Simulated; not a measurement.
System: NaYSe$_{2}$, space group R-3m, 4 atoms in the primitive cell, relaxed with r2SCAN; a = 4.133 Å, c = 20.774 Å (hexagonal axes). Starting point: PBE, built-in PAW set, no spin polarisation, no spin-orbit coupling, 4×4×4 k mesh, 420 eV cutoff, fixed occupations. Many-body step: G0W0 with empty bands 166, screening cutoff 80 eV and frequency treatment contour deformation.

In PBE the smallest gap over these k points is 1.85 eV, with direct gaps of 2.78 eV at F, 2.95 eV at Γ and 3.06 eV at L.

> What does G0W0 give?

Over the k points that were corrected, the smallest gap goes from 1.85 eV in PBE (Γ to F) to 2.98 eV in G0W0 (Γ to F), a change of +1.13 eV (+61 %). Counted from the valence top, the lowest empty level moves by +1.13 eV at F, +1.39 eV at Γ and +1.23 eV at L; over the 10 points that were corrected the shifts run from +1.13 to +1.40 eV: a spread of 0.27 eV on a mean of 1.27 eV, so one scissor shift describes this level only roughly. The top filled level also moves against the valence top, by −0.11 eV at F. The quasiparticle weight (renormalisation factor) lies between 0.76 and 0.78 for the top filled and first empty levels.

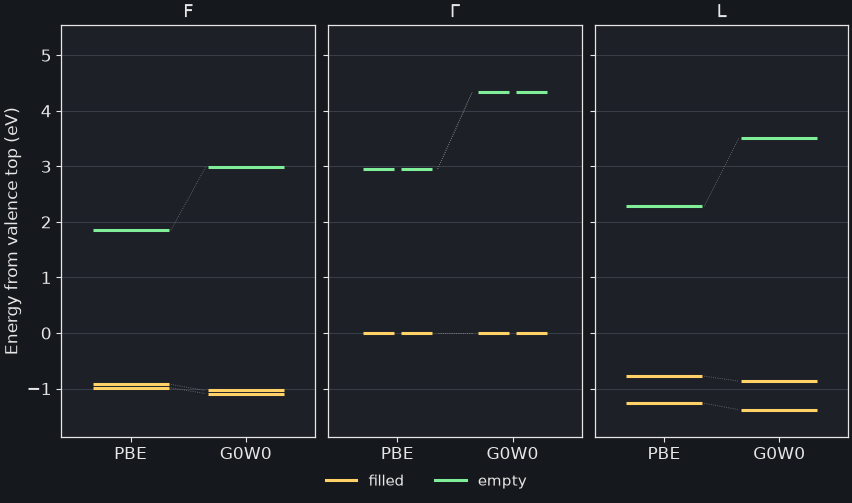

Levels at F, Γ and L in PBE and in G0W0, each set counted from its own valence top. In reduced coordinates of the cell that was run, F is (0.5, 0.5, 0) and L is (0.5, 0, 0).

| k point | PBE direct gap (eV) | G0W0 direct gap (eV) |
| --- | --- | --- |
| F | 2.78 | 4.02 |
| Γ | 2.95 | 4.34 |
| L | 3.06 | 4.38 |

The k mesh is coarse (spacing up to 0.45 Å⁻¹), so the values aren't converged. Spin-orbit coupling is left out, which matters for Se. The cell was built by a generator and needn't be a form met in nature. Bands, cutoffs and mesh are finite, so these values aren't at the basis limit.

Timing: the run behind this (4 atoms in its input) took 2.2 min of wall time on 2 threads of Arm Neoverse V1, with a peak memory of 0.53 GiB. The command was `dft run input.yaml --threads 2 --pin off --max-ram 3686MiB --backend cpu --events-out ev --progress --plain --runs-dir out`. The host was shared, and the program was a development build.
